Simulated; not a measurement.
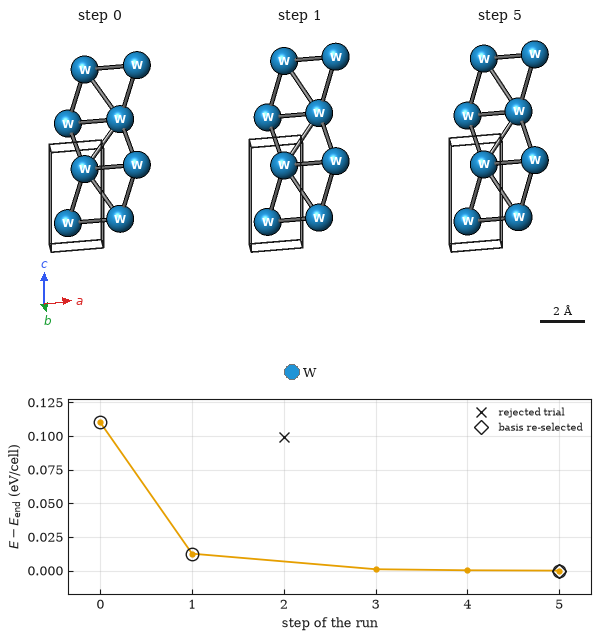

Frames of a relaxation of a crystal of W (a generated structure, set up in P6_3/mmc), marked on the history of the run. A ball-and-stick model of the cell of the calculation, repeated 2 × 1 × 2 with one cell outlined, seen from a free direction.

Phase: hcp.

All numbers below come from an electronic-structure code, DFT, PBEsol, plane waves (420 eV) with PAW, scalar-relativistic. Settings: plane-wave cutoff 420 eV; k-point mesh 13 × 13 × 7; occupations fermi dirac; smearing width 0.1 eV; no spin polarisation; cell and atoms relaxed; force threshold 0.01 eV/Å; at most 60 steps.

Describe the path.

The energy falls by 0.110 eV per cell of the calculation in 3 accepted moves (5 points after the start). All forces vanish by symmetry, so only the cell relaxes. The pressure goes from 1.97 to 0.00 GPa. The line search rejected the trial step at point 2 of the run, counted from 0. The SCF was repeated once at an unchanged geometry on a basis and grid sized afresh for the cell, which shifted the energy by 0.3 meV per cell of the calculation at most. No atom moves by more than 0.005 Å relative to the cell. Cell: a = b 2.819 → 2.753 Å (−2.4 %), c 4.604 → 4.892 Å (+6.3 %). Volume +1.3 %. Near-neighbour distances that change, for instance: W–W 2.819 → 2.917 Å, W–W 2.819 → 2.753 Å. The space group stays P6_3/mmc (No. 194). The program noted that a PAW file was made for another functional than the run's. Cost: 7.9 s on 2 threads of Arm Neoverse V1 (shared host), peak memory 0.34 GiB. Energy changes below include the shifts from bases selected anew. From step 0 to 1: volume +1.9 %, energy −97.5 meV per cell of the calculation. From step 1 to 5: volume −0.5 %, energy −12.6 meV per cell of the calculation.

```csv
step,"E − E(0), meV/atom","pressure, GPa","volume, Å³/atom",note
0,0.00,1.97,15.847,
1,-48.77,-2.31,16.141,
2,-5.58,9.62,15.718,rejected
3,-54.55,-0.64,16.078,
4,-54.94,-0.01,16.054,
5,-55.07,0.00,16.054,"same geometry, new basis"
```
